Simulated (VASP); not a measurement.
**AgI: density, localisation and related maps**

```xyz
4
Lattice="2.9658 -2.9658 0.0000 2.9658 2.9658 0.0000 0.0000 0.0000 6.1251" Properties=species:S:1:pos:R:3 pbc="T T T"
Ag    0.0000    0.0000    0.0000
Ag    2.9658    0.0000    3.0626
I     2.9658    0.0000    0.0000
I     0.0000    0.0000    3.0626
```

Space group I4/mmm; started from the rocksalt prototype, which need not be the ambient phase; changed on purpose from its base cell (biaxial xy strain -3.2%); computed pressure about 3 GPa in this cell.

All numbers below come from DFT, r2SCAN, plane waves, PAW in VASP 6.6.1.

The density is the valence pseudo-density of a PAW calculation; it isn't the true density close to the nuclei.

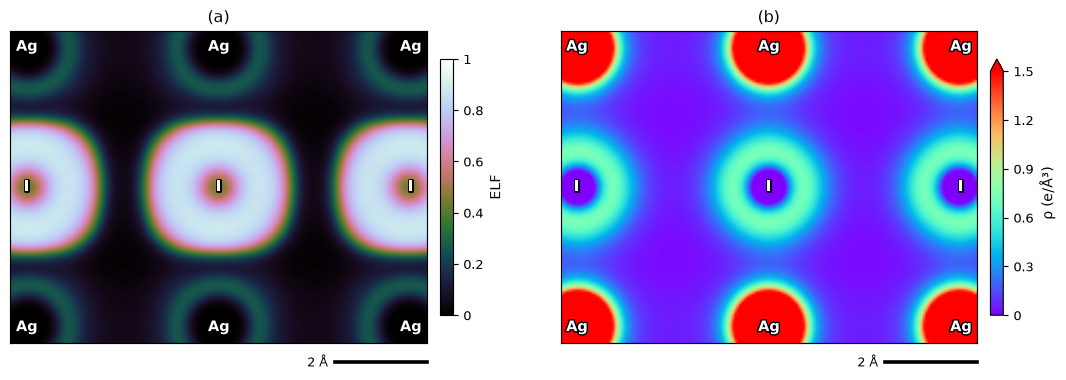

Figure 1. (a) electron localisation function; (b) valence pseudo-density on the (100) plane of the conventional cell.

> What do the fields say about this system?

Atoms in the plane: Ag and I.
Ag–I (3.06 Å): ρ at the midpoint is about 0.21 e/Å³; the ELF is about 0.30 at the midpoint and 0.10 at its lowest between the atoms.
Between the atoms the lowest density in this plane is 0.02 e/Å³.

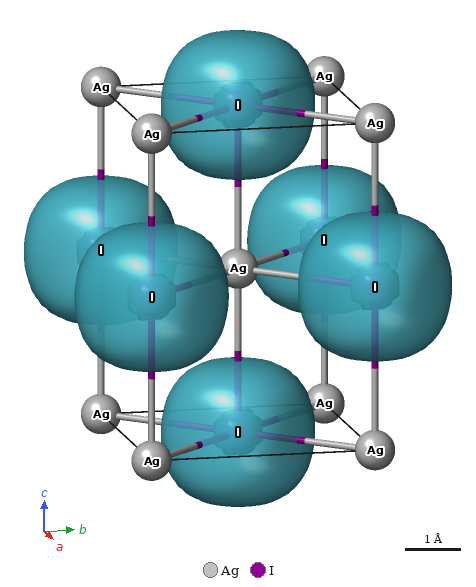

Figure 2. Isosurface of the ELF at 0.65 (cyan), seen slightly off an axis. Core shells and regions of very low density are left out. Sticks mark near contacts.

> What do the ELF domains correspond to?

At this value the surface marks out two regions wrapped around I (the valence shell of each), counted in one cell of 4 atoms. Regions shared between cells count once. Along the contacts the grid gives the following. Ag–I (2.97 Å): the ELF is about 0.35 at the midpoint and 0.15 at its lowest between the atoms.

> Does the calculation make it a metal, or give it a gap?

It is gapped, with a Kohn–Sham gap of 0.81 eV at the computed k-points, an upper bound to the gap of this method.

The r2SCAN single point behind this (2 atoms in its input) took 2 min (wall time) on one MPI rank of Intel Xeon Platinum 8488C. Launch command: `mpirun -np 1 vasp_std`. The host was shared with other jobs.
